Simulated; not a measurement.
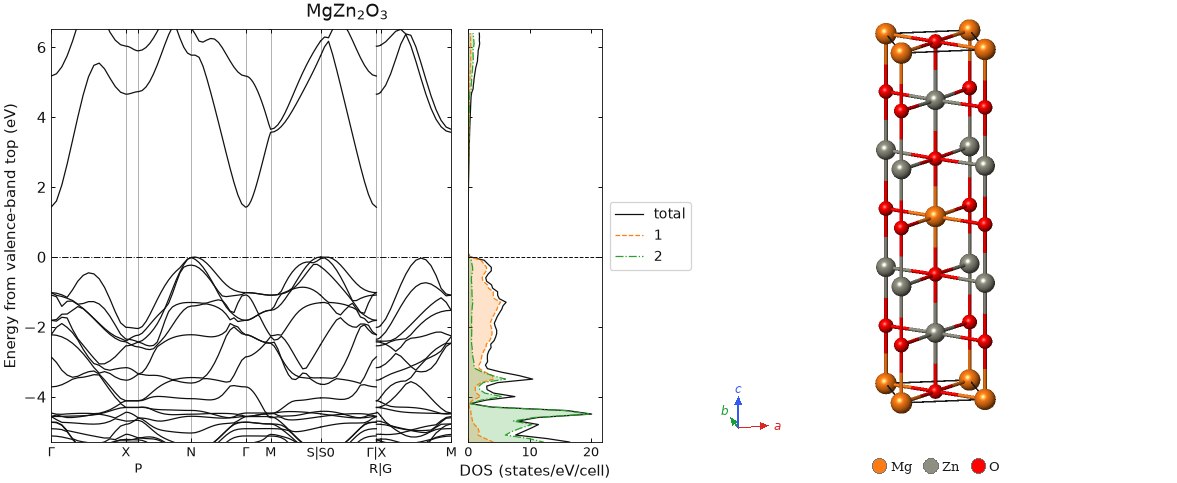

Band structure and density of states, beside the structure. Energies are counted from the top of the valence band. The partial curves are projected on Löwdin-orthogonalised atomic shells.

Structure: MgZn2O3, space group I4/mmm, 6 atoms in the cell; a = 6.80 Å, b = 6.80 Å, c = 6.80 Å, α = 154.10°, β = 154.10°, γ = 36.96°.

Computed with an electronic-structure code: DFT PBE, scalar-relativistic, plane waves, PAW, no spin polarisation, 12×12×12 k mesh, 420 eV cutoff, Gaussian smearing of 0.02 eV.

Assign each number in the legend. The candidates: O, Zn.

1 is O; 2 is Zn.

Is there a gap? Give its size, its kind and where the band edges lie.

The material is gapped. The gap along this path is 1.42 eV and indirect, from the valence-band top at S to the conduction-band bottom at Γ; the smallest direct gap is 2.44 eV, at Γ.

The structure is an invented one, so it need not be a known or stable phase.

Cost: a run of the PBE single point behind this (6 atoms in its input) needed 28 s of wall time on 4 threads of Intel Xeon 6975P-C (Granite Rapids), with a peak memory of 0.94 GiB. The host was shared, and the program was a development build.
